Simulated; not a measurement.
# What a change does: single-point calculation on Ni

System: Ni (Im-3m, 1 atom in the cell).
Method of the first run: DFT PBE, scalar-relativistic, plane waves, PAW, spin-polarised.

The structure was built on a prototype by a generator; it need not be a known phase. Text and figures count atoms from 1; the logs count them from 0 in places.

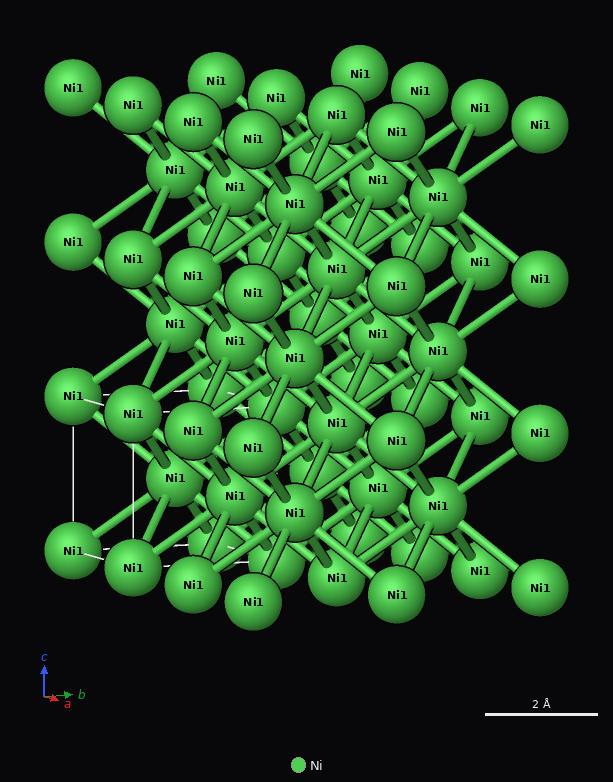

Fig. 1: The input geometry (ball-and-stick view of the cell 2 times as large as that of the calculation, set on its symmetry axes, repeated 3 × 2 × 3, seen slightly off an axis; atoms are numbered from 1 in the order of the input). Near neighbours in the crystal (not all of them lie inside the picture): Ni has 8 Ni at 2.42 Å.

The input, the first run:
```yaml
crystal:
  lattice:
    - [-1.3969149756, 1.3969149756, 1.3969149756]
    - [1.3969149756, -1.3969149756, 1.3969149756]
    - [1.3969149756, 1.3969149756, -1.3969149756]
  atoms:
    - { symbol: Ni, position: [0.0, 0.0, 0.0], spin: 0.8 }
basis:
  ecutwfc: 420
  ecutrho_ratio: 4
kpoints:
  mp_grid: { grid: [10, 10, 10] }
hamiltonian:
  xc: pbe
scf:
  occupations: { method: gaussian, width: 0.05 }
output:
  forces: true
  stress: true
  eigenvalues: true
  populations: true
magnetization:
  spin_polarized: true
```

Hardware: 2 threads of an Arm (aarch64) CPU, shared host.

Output, shortened to warnings, some set-up lines, iterations and results (the first run):
```
Basis set: ecut = 420 eV, 201 PW (Γ), exchange–correlation on 36×36×36 points (8 copies of the dense FFT grid, shifted against one another)
Symmetry: 48 space group operations
k-points: 47 of 1000
Initial density: superposition of atomic densities (chi_scale 0.1, normalization cell)
[...]
SCF iter   1: F=—  HF=-5838.784746 eV  |F-HF|=—  |Δ(HF+E_count)|=         —  Δρ=6.88e-2 (↑2.19e-2 ↓6.88e-2)  dr2=5.53e-1  dr2_m=5.76e-2  M=0.822 μB ∫|m|=0.861 μB  β_m=0.30  …
SCF iter   2: F=—  HF=-5838.727539 eV  |F-HF|=—  |Δ(HF+E_count)|=   5.72e-2  Δρ=3.93e-2 (↑3.93e-2 ↓3.26e-2)  dr2=2.51e-1  dr2_m=5.14e-3  M=0.727 μB ∫|m|=0.771 μB  β_m=0.25  …
SCF iter   3: F=—  HF=-5838.906525 eV  |F-HF|=—  |Δ(HF+E_count)|=   1.79e-1  Δρ=1.69e-2 (↑1.69e-2 ↓1.29e-2)  dr2=2.86e-2  dr2_m=4.02e-3  M=0.727 μB ∫|m|=0.774 μB  β_m=0.61  …
SCF iter   4: F=—  HF=-5839.499131 eV  |F-HF|=—  |Δ(HF+E_count)|=   5.93e-1  Δρ=2.55e-2 (↑1.75e-2 ↓2.55e-2)  dr2=1.13e-1  dr2_m=3.05e-3  M=0.672 μB ∫|m|=0.730 μB  β_m=0.16  …
SCF iter   5: F=—  HF=-5839.110306 eV  |F-HF|=—  |Δ(HF+E_count)|=   3.89e-1  Δρ=8.80e-3 (↑6.88e-3 ↓8.80e-3)  dr2=2.24e-3  dr2_m=2.80e-3  M=0.726 μB ∫|m|=0.774 μB  β_m=0.43  …
SCF iter   6: F=—  HF=-5839.588113 eV  |F-HF|=—  |Δ(HF+E_count)|=   4.78e-1  Δρ=7.10e-3 (↑6.81e-3 ↓7.10e-3)  dr2=1.77e-4  dr2_m=4.63e-3  M=0.660 μB ∫|m|=0.723 μB  β_m=0.41  …
SCF iter   7: F=-5839.602374 eV  HF=-5839.572183 eV  |F-HF|=3.02e-2  |Δ(HF+E_count)|=   1.59e-2  Δρ=1.26e-2 (↑8.53e-3 ↓1.26e-2)  dr2=2.57e-2  dr2_m=8.27e-4  M=0.641 μB …
SCF iter   8: F=-5839.616935 eV  HF=-5839.615989 eV  |F-HF|=9.46e-4  |Δ(HF+E_count)|=   4.38e-2  Δρ=2.22e-3 (↑2.22e-3 ↓1.41e-3)  dr2=6.48e-4  dr2_m=4.32e-5  M=0.592 μB …
SCF iter   9: F=-5839.617250 eV  HF=-5839.617212 eV  |F-HF|=3.76e-5  |Δ(HF+E_count)|=   1.22e-3  Δρ=6.51e-4 (↑6.51e-4 ↓3.85e-4)  dr2=5.56e-5  dr2_m=3.55e-6  M=0.596 μB …
SCF iter  10: F=-5839.617280 eV  HF=-5839.617280 eV  |F-HF|=6.49e-7  |Δ(HF+E_count)|=   6.85e-5  Δρ=8.94e-5 (↑3.88e-5 ↓8.94e-5)  dr2=9.21e-7  dr2_m=8.87e-8  M=0.597 μB …
SCF iter  11: F=-5839.617280 eV  HF=-5839.617280 eV  |F-HF|=6.28e-8  |Δ(HF+E_count)|=   5.17e-8  Δρ=2.67e-5 (↑1.25e-5 ↓2.67e-5)  dr2=9.57e-8  dr2_m=5.60e-9  M=0.597 μB …
SCF iter  12: F=-5839.617280 eV  HF=-5839.617280 eV  |F-HF|=2.80e-10  |Δ(HF+E_count)|=   7.42e-9  Δρ=2.52e-6 (↑9.82e-7 ↓2.52e-6)  dr2=5.31e-10  dr2_m=1.86e-10  M=0.597 μB …
SCF 1 converged in 12 iterations: F = -5839.617280 eV  dr2 = 5.31e-10
at 1 of the mixer's solves, the last at iteration 6, it left a direction of its history that read negative out of its fit and stepped the other way along it
SCF converged after 12 iterations
Magnetization: 0.5966 μB (9.2983 up, 8.7017 down)
Absolute magnetization: 0.6642 μB (∫|ρ↑−ρ↓|, with the PAW one-centre terms)
Spin contamination: 0.0053 ħ² per cell (⟨S²⟩ above its minimum at these occupations)
Per-site moments (μB) at R_I (Å): [(0.6275758028673851, 0.9980551810321285)]
Free energy (F): -5839.617280 eV
Harris-Foulkes:  -5839.617280 eV  (|F-HF|=2.80e-10)
Internal energy: -5839.614474 eV  (E = F + TS)
E sigma→0 (E₀):  -5839.615877 eV
Entropy (-TS):   -0.002806 eV (-2.806 meV/atom)
Fermi energy:    18.016648 eV
--- Per-component energies (eV) ---
  E_band       = -283.689924
  E_kinetic    = 282.404241
  E_local      = -3442.753650  (includes V_loc(G=0)·N_el)
  E_nonlocal   = 636.639936
  E_hartree    = 1437.903755
  E_xc         = -84.698373
  E_vxc        = -109.212880  (∫ρ·V_xc dr)
  E_paw        = -1630.488280  (= ΣΔE_a)
  E_vpaw       = -526.577303  (= ΣTr[D̂ρ^β])
  E_aug_tail   = 0.000480  (compensation charges beyond the density's cutoff)
  E_ewald      = -3038.622582
  E_smearing   = -0.002806  (= −TS)
  E_closure    = -0.000000  (closes the sum)
  Σ components = -5839.617280   (vs F -5839.617280, Δ=0.00e0)
--- Forces (eV/Å), atoms counted from 1 ---
  atom   1  Ni    -0.00000000     0.00000000     0.00000000
  max |Σ_I F_I| component: 5.75e-32 eV/Å
--- Stress (GPa, compression-positive) ---
        1.918211      -0.000000       0.000000
       -0.000000       1.918211       0.000000
        0.000000       0.000000       1.918211
  P = ⅓ Tr σ = 1.9182 GPa (19.182 kbar)
--- Löwdin populations: 1 site ---
  site symbol       q [e]    m [muB]
     0     Ni     17.7820     0.6207
  spilling = 0.012109 (of n_electrons = 18.000000)
```

The input of the second run differs as follows (lines with − go, lines with + come):
```diff
-    - [-1.3969149756, 1.3969149756, 1.3969149756]
-    - [1.3969149756, -1.3969149756, 1.3969149756]
-    - [1.3969149756, 1.3969149756, -1.3969149756]
+    - [-1.4028443884, 1.4028443884, 1.4028443884]
+    - [1.4028443884, -1.4028443884, 1.4028443884]
+    - [1.4028443884, 1.4028443884, -1.4028443884]
-    - { symbol: Ni, position: [0.0, 0.0, 0.0], spin: 0.8 }
+    - { symbol: Ni, position: [0.0, 0.0, 0.0], spin: 0.69 }
```

Predict how the results change.

With the same functional and potentials, the second run lies 0.6 meV per atom lower. The pressure goes from 1.92 to −0.53 GPa. The volume per atom goes from 10.90 to 11.04 Å³. The number of SCF iterations is the same.

Output, shortened to warnings, some set-up lines, iterations and results (the second run):
```
Basis set: ecut = 420 eV, 201 PW (Γ), exchange–correlation on 36×36×36 points (8 copies of the dense FFT grid, shifted against one another)
Symmetry: 48 space group operations
k-points: 47 of 1000
Initial density: superposition of atomic densities (chi_scale 0.1, normalization cell)
[...]
SCF iter   1: F=—  HF=-5838.800365 eV  |F-HF|=—  |Δ(HF+E_count)|=         —  Δρ=8.15e-2 (↑1.11e-2 ↓8.15e-2)  dr2=5.17e-1  dr2_m=1.54e-1  M=0.822 μB ∫|m|=0.861 μB  β_m=0.30  …
SCF iter   2: F=—  HF=-5838.746826 eV  |F-HF|=—  |Δ(HF+E_count)|=   5.35e-2  Δρ=4.87e-2 (↑4.87e-2 ↓2.24e-2)  dr2=2.45e-1  dr2_m=2.34e-2  M=0.727 μB ∫|m|=0.772 μB  β_m=0.26  …
SCF iter   3: F=—  HF=-5838.959484 eV  |F-HF|=—  |Δ(HF+E_count)|=   2.13e-1  Δρ=2.40e-2 (↑2.40e-2 ↓9.54e-3)  dr2=2.56e-2  dr2_m=1.73e-2  M=0.727 μB ∫|m|=0.774 μB  β_m=0.57  …
SCF iter   4: F=—  HF=-5839.520252 eV  |F-HF|=—  |Δ(HF+E_count)|=   5.61e-1  Δρ=2.01e-2 (↑1.56e-2 ↓2.01e-2)  dr2=8.03e-2  dr2_m=1.50e-3  M=0.670 μB ∫|m|=0.731 μB  β_m=0.44  …
SCF iter   5: F=—  HF=-5839.590456 eV  |F-HF|=—  |Δ(HF+E_count)|=   7.02e-2  Δρ=2.94e-3 (↑2.26e-3 ↓2.94e-3)  dr2=2.29e-4  dr2_m=4.71e-4  M=0.663 μB ∫|m|=0.728 μB  β_m=0.57  …
SCF iter   6: F=—  HF=-5839.617454 eV  |F-HF|=—  |Δ(HF+E_count)|=   2.70e-2  Δρ=8.76e-3 (↑5.03e-3 ↓8.76e-3)  dr2=9.99e-4  dr2_m=4.77e-3  M=0.616 μB ∫|m|=0.686 μB  β_m=0.57  …
SCF iter   7: F=-5839.615797 eV  HF=-5839.617821 eV  |F-HF|=2.02e-3  |Δ(HF+E_count)|=   3.66e-4  Δρ=5.77e-3 (↑9.71e-4 ↓5.77e-3)  dr2=2.14e-3  dr2_m=9.54e-4  M=0.603 μB …
SCF iter   8: F=-5839.617581 eV  HF=-5839.616587 eV  |F-HF|=9.94e-4  |Δ(HF+E_count)|=   1.23e-3  Δρ=2.02e-3 (↑9.72e-4 ↓2.02e-3)  dr2=5.14e-4  dr2_m=3.72e-5  M=0.601 μB …
SCF iter   9: F=-5839.617690 eV  HF=-5839.617733 eV  |F-HF|=4.27e-5  |Δ(HF+E_count)|=   1.15e-3  Δρ=2.17e-3 (↑3.69e-4 ↓2.17e-3)  dr2=3.59e-4  dr2_m=1.05e-4  M=0.604 μB …
SCF iter  10: F=-5839.617880 eV  HF=-5839.617880 eV  |F-HF|=5.78e-8  |Δ(HF+E_count)|=   1.47e-4  Δρ=1.42e-4 (↑2.41e-5 ↓1.42e-4)  dr2=1.57e-6  dr2_m=3.99e-7  M=0.606 μB …
SCF iter  11: F=-5839.617881 eV  HF=-5839.617881 eV  |F-HF|=6.92e-9  |Δ(HF+E_count)|=   1.04e-6  Δρ=2.40e-5 (↑4.22e-6 ↓2.40e-5)  dr2=3.92e-8  dr2_m=1.60e-8  M=0.606 μB …
SCF iter  12: F=-5839.617881 eV  HF=-5839.617881 eV  |F-HF|=1.53e-9  |Δ(HF+E_count)|=   1.22e-8  Δρ=4.13e-6 (↑4.13e-6 ↓1.72e-6)  dr2=1.79e-9  dr2_m=2.54e-10  M=0.606 μB …
SCF 1 converged in 12 iterations: F = -5839.617881 eV  dr2 = 1.79e-9
at 1 of the mixer's solves, the last at iteration 6, it left a direction of its history that read negative out of its fit and stepped the other way along it
SCF converged after 12 iterations
Magnetization: 0.6061 μB (9.3031 up, 8.6969 down)
Absolute magnetization: 0.6752 μB (∫|ρ↑−ρ↓|, with the PAW one-centre terms)
Spin contamination: 0.0054 ħ² per cell (⟨S²⟩ above its minimum at these occupations)
Per-site moments (μB) at R_I (Å): [(0.6377684579960671, 1.0022915742764462)]
Free energy (F): -5839.617881 eV
Harris-Foulkes:  -5839.617881 eV  (|F-HF|=1.53e-9)
Internal energy: -5839.615157 eV  (E = F + TS)
E sigma→0 (E₀):  -5839.616519 eV
Entropy (-TS):   -0.002724 eV (-2.724 meV/atom)
Fermi energy:    17.732816 eV
--- Per-component energies (eV) ---
  E_band       = -288.394240
  E_kinetic    = 282.152238
  E_local      = -3463.669962  (includes V_loc(G=0)·N_el)
  E_nonlocal   = 636.754414
  E_hartree    = 1446.098334
  E_xc         = -84.570825
  E_vxc        = -109.039200  (∫ρ·V_xc dr)
  E_paw        = -1630.600674  (= ΣΔE_a)
  E_vpaw       = -526.792198  (= ΣTr[D̂ρ^β])
  E_aug_tail   = 0.000531  (compensation charges beyond the density's cutoff)
  E_ewald      = -3025.779214
  E_smearing   = -0.002724  (= −TS)
  E_closure    = -0.000000  (closes the sum)
  Σ components = -5839.617881   (vs F -5839.617881, Δ=0.00e0)
--- Forces (eV/Å), atoms counted from 1 ---
  atom   1  Ni    -0.00000000     0.00000000    -0.00000000
  max |Σ_I F_I| component: 2.67e-32 eV/Å
--- Stress (GPa, compression-positive) ---
       -0.533715      -0.000000       0.000000
       -0.000000      -0.533715       0.000000
        0.000000       0.000000      -0.533715
  P = ⅓ Tr σ = -0.5337 GPa (-5.337 kbar)
--- Löwdin populations: 1 site ---
  site symbol       q [e]    m [muB]
     0     Ni     17.7820     0.6309
  spilling = 0.012112 (of n_electrons = 18.000000)
```

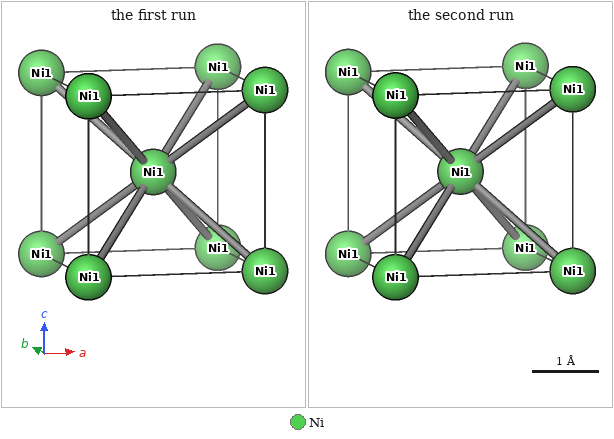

Fig. 2: The two input geometries at one scale (ball-and-stick view of the cell 2 times as large as that of the calculation, set on its symmetry axes, seen slightly off an axis). The atoms keep their places relative to the cell (all moves are under 0.005 Å). The volume changes by +1.3 %, with a = b = c 2.794 → 2.806 Å (+0.4 %). Among the contacts that change: Ni1–Ni1 2.420 → 2.430 Å.

The two runs side by side:

```tsv
quantity	the first run	the second run
outcome	converged	converged
free energy per atom (eV)	−5839.6173	−5839.6179
energy per atom, smearing taken to zero (eV)	−5839.6159	−5839.6165
gap on the mesh (eV)	0.00	0.00
net moment of the cell (μB)	0.60	0.61
absolute moment of the cell (μB)	0.66	0.68
pressure (GPa)	1.92	−0.53
volume per atom (Å³)	10.90	11.04
largest force (eV/Å)	0.000	0.000
SCF iterations	12	12
irreducible k-points	47	47
plane waves at Γ	201	201
wall time (shared host)	1.6 s	1.6 s
```
